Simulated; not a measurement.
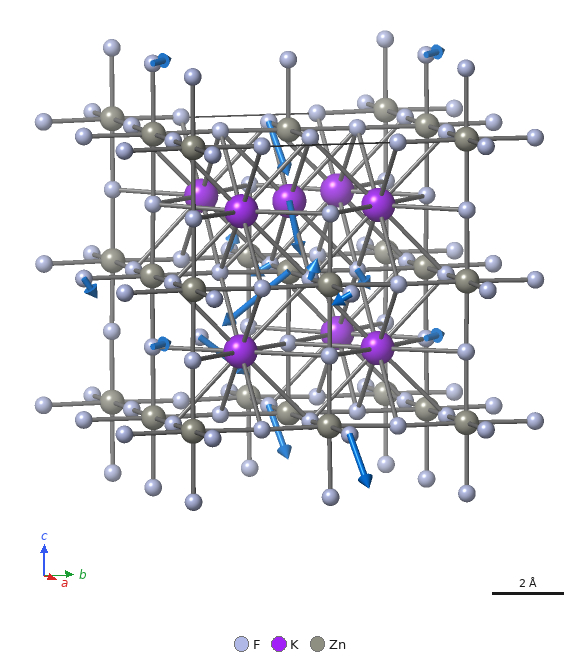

This is a relaxation of a defect cell of composition F24K8Zn8. The starting structure is drawn; blue arrows show the displacements, at their true length.

The picture is a ball-and-stick view of the cell of the calculation (origin shifted), seen slightly off an axis.

These are results of DFT, PBEsol, PAW, plane waves, not measurements. Settings: plane-wave cutoff 420 eV; k-point mesh 1 × 1 × 1; mesh shifted by (0.25, 0.25, 0.25); no spin polarisation; atoms relaxed in a fixed cell; force threshold 0.03 eV/Å; at most 80 steps.

### What did the optimiser do to the structure, and how much energy did it gain?

The largest move is that of a Zn atom, 2.63 Å roughly along [−1 −1 −1]. Largest moves by element: Zn 2.63 Å, F 1.90 Å, K 1.61 Å. The lattice vectors keep their values. Among the contacts that change: F–Zn 4.515 → 1.902 Å, F–Zn 2.053 → 4.566 Å, F–Zn 2.033 → 4.358 Å, K–Zn 2.037 → 3.852 Å. New near contacts form: F–K (4.06 → 2.51 Å), F–K (4.06 → 3.07 Å), F–K (4.08 → 2.92 Å), F–Zn (3.48 → 2.14 Å). Near contacts open: F–K (2.85 → 3.80 Å), F–K (2.86 → 3.80 Å), F–K (2.86 → 4.24 Å), F–K (2.86 → 4.46 Å). Bond angles that change, for instance: Zn–F–Zn 179.3° → 99.4°, F–K–F 179.1° → 104.4°, K–F–Zn 89.7° → 163.2°. After 28 accepted moves (29 points after the start) the energy has fallen by 11.596 eV per cell of the calculation. Largest force component: 8.7 eV/Å at the start, 0.011 eV/Å at the end. The line search rejected the trial step at point 14 of the run, counted from 0. The run took 76 s on 8 threads of Intel(R) Xeon(R) Platinum 8488C, peak memory 1.1 GiB.

Limits of the set-up: the periodic images lie only 8.1 Å apart, so the values are limited by the cell's size.
